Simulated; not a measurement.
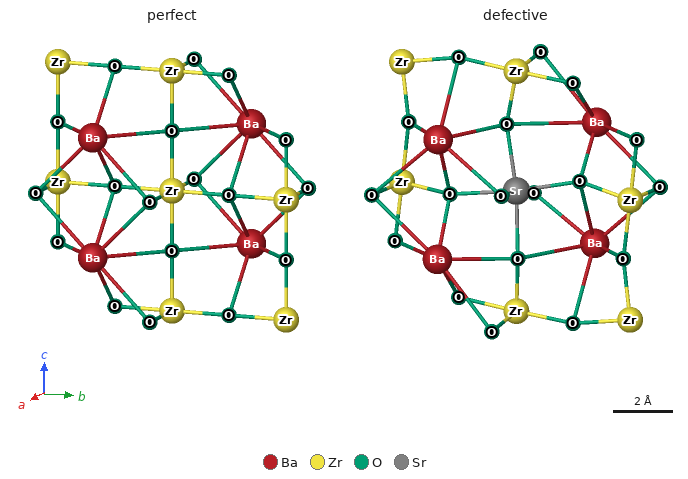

Left: perfect BaZrO₃. Right: the same region with one point defect, after relaxing the atoms in a supercell of 40 sites. A ball-and-stick model of the atoms within 6.0 Å of one point, in a slice 4.2 Å thick across the line of sight, seen slightly off an axis.

Level of theory: DFT, PBEsol, PAW, plane waves. Settings: plane-wave cutoff 420 eV; k-point mesh 1 × 1 × 1; mesh shifted by (0.25, 0.25, 0.25); collinear spin. Fermi-Dirac smearing of 0.01 eV. A uniform background neutralises the charged cell. The axes drawn are those of the host's conventional cell.

### What kind of defect was made?

A zirconium atom is replaced by strontium.

The charge state of the cell is −1.

### What does the relaxation do around it?

In the host the Zr atom has 6 O at 2.09 Å; the Sr atom ends with 6 O at 2.29 to 2.31 Å. Of the host's atoms, an oxygen atom moves furthest from its site, by 0.57 Å. The cell's net moment is 1.00 μB.

Limits of the set-up: the periodic images lie only 8.4 Å apart, so the values are limited by the cell's size; the cell is charged, on a uniform background, and energies carry no finite-size correction.

The PBEsol relaxation behind this (40 atoms in its input) took 16 s of wall time on one NVIDIA GB200 GPU, with 8 threads of Arm Neoverse V2. The command was `dft run in.yaml --threads 8 --pin off --max-ram 118750MiB --runs-dir r --events-out ev --progress --plain --backend cuda --devices 0, --max-vram 170GiB`. The machine was shared, so the time is rough. The program was a development build.
